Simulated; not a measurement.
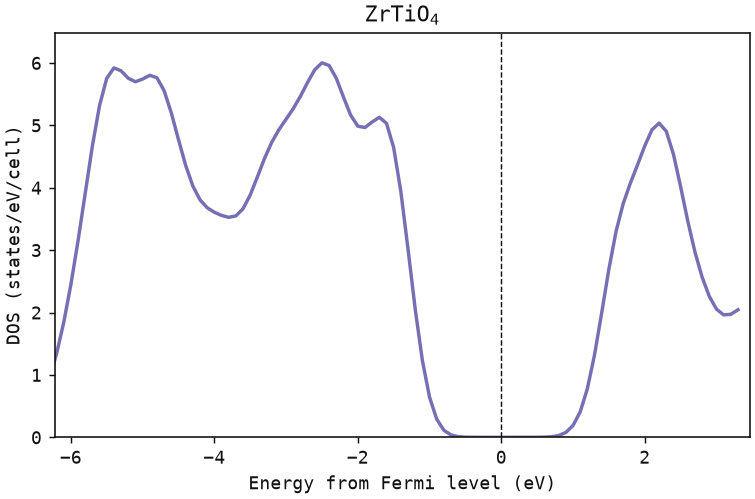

Density of states. Energies are counted from the Fermi level. The DOS curve is built from the levels of the k mesh with Gaussians 0.55 eV wide, which also blur the band edges; ripples of that width can come from the mesh.

System: ZrTiO$_{4}$, space group P-4m2 (No. 115), 6 atoms in the cell, relaxed with r2SCAN; a = 3.490 Å, c = 5.208 Å (tetragonal axes).

Computed with an electronic-structure code: PBE, built-in PAW set, no spin polarisation, no spin-orbit coupling, 8×8×6 k mesh, 420 eV cutoff, Fermi-Dirac smearing of 0.02 eV.

Question: Metal or insulator, going by the density of states?

Answer: There is a gap; over the k points computed it is 2.43 eV.

LDA, GGA and most meta-GGA functionals understate gaps. The cell is at 5 GPa in this functional. The cell was built by a generator and needn't be a form met in nature.

Timing: the PBE band structure behind this (6 atoms in its input) needed 4.6 s (wall time) on 4 threads of Arm Neoverse V2, with a peak memory of 0.46 GiB. The host was shared, so the time is rough. The program was a development build.
